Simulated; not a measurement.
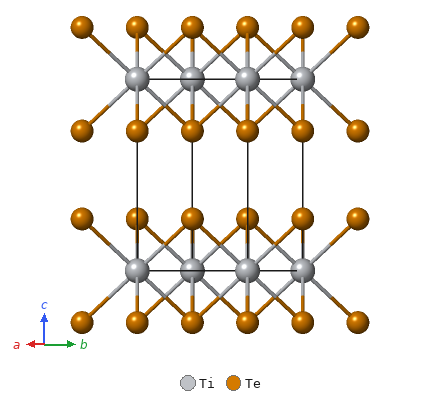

TiTe2 (P-3m1, No. 164): the end point of a relaxation at fixed volume with the program, DFT PBEsol, scalar-relativistic, plane waves, PAW.

Space group P-3m1 (No. 164). a = 3.676 Å, b = 3.676 Å, c = 6.381 Å, α = 90.00°, β = 90.00°, γ = 120.00°
```csv
atom,site,symmetry,x,y,z
Ti,1a,-3m.,0.0000,0.0000,0.0000
Te,2d,3m.,0.3333,0.6667,0.2705
```

Question: What will a HAADF-like image along [210] show? Simulation: incoherent imaging, intensity Z^1.7 per atom, probe width 1.17 Å, thin sample. The probe carries 25 % of its weight in a tail 2.5 times as wide. The display is stretched by a gamma of 0.8; percentages refer to the linear signal. Shot noise was added.

Answer: The columns repeat on a rectangular net of 1.84 × 6.38 Å (plane group p2mm). The brightest columns hold 1 Te per repeat; in falling brightness follow 1 Ti (about 20 %). Brightness is counted from the darkest point of the image. The closest visible columns (Ti and Te) are 1.73 Å apart in projection. Along the beam the structure repeats every 6.37 Å (by the cell; the image doesn't show it).

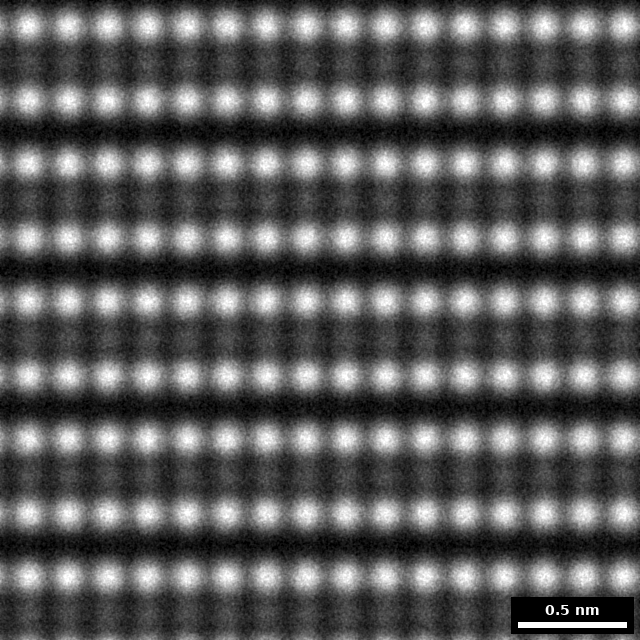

The simulated image.

Cost: the PBEsol fixed-volume relaxation behind this (3 atoms in its input) needed 15 s on 4 threads (processor not recorded). The program was a development build.
